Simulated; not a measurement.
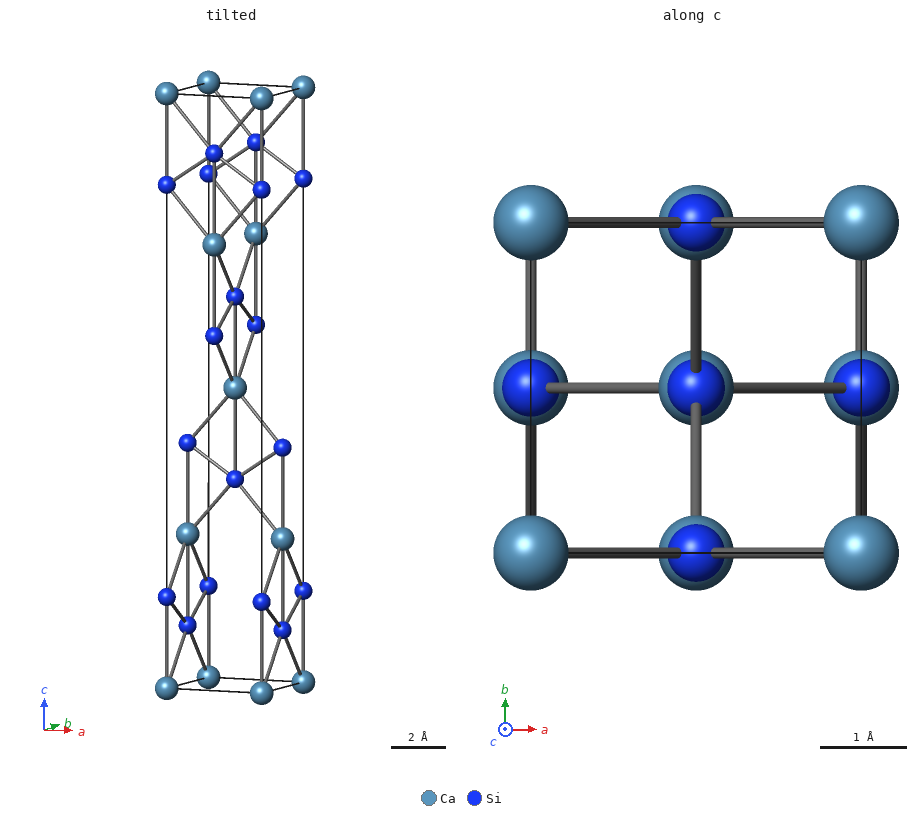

Crystal structure, ball-and-stick style, seen slightly off an axis and along the c axis. The outline marks the conventional unit cell. Cell: a = 3.87 Å, b = 3.87 Å, c = 22.36 Å, α = 90.00°, β = 90.00°, γ = 90.00°.

Provenance: a structure type filled with these elements by a generator (whether the compound takes this form wasn't checked). Earlier steps of the study may have refined or changed the cell and positions. The program was used for an electronic-structure calculation on it.

Explain the picture.

Answer. Formula: CaSi2. It is body-centred tetragonal, space group I4_1/amd (No. 141). The cell comprises 4 formula units: 4 Ca, 8 Si. Around each Ca lie six Si at about 2.9 to 3.4 Å. Si bonds to three Ca and two Si (about 2.9 to 3.4 Å to Ca, 2.3 Å to Si). With all bonds counted the structure is a three-dimensional framework. Leaving out the bonds to Ca, what remains is Si chains.

Results below were computed with an electronic-structure code, DFT PBE, scalar-relativistic, plane waves, PAW; the settings were E_cut = 420 eV, k-points about 0.16 Å⁻¹ apart, Gaussian smearing of 0.1 eV, no spin polarisation.

Metal or not?

Answer. No gap: in this calculation bands cross the Fermi level.

What does a Bader analysis give?

Answer. Ca +1.30 e; Si -0.65 e.

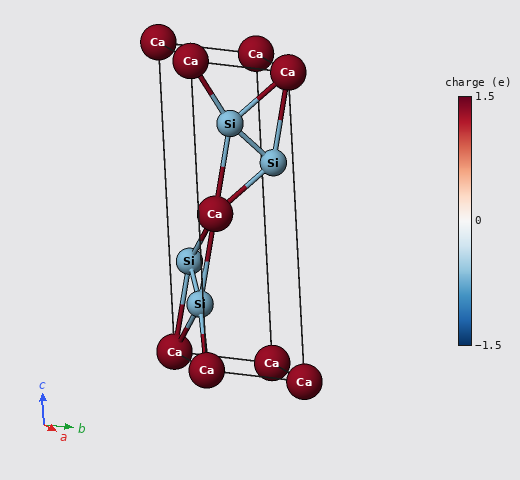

The atoms coloured by those charges. The run's cell of 6 atoms is drawn in a reduced setting, so axes and origin can differ from the first picture.

Does the calculation find this structure at rest?

Answer. Yes. The largest force is 0.01 eV/Å. The pressure is 0.0 GPa, close to zero.

The PBE single point behind this (6 atoms in its input) took 3.8 min of wall time on one thread of Arm Neoverse V1, with a peak memory of 1.5 GiB. Launch command: `dft run input.yaml --threads 1 --pin off --max-ram 2560MiB --backend cpu --events-out ev --progress --plain --runs-dir out`. The host was shared, and the program was a development build.
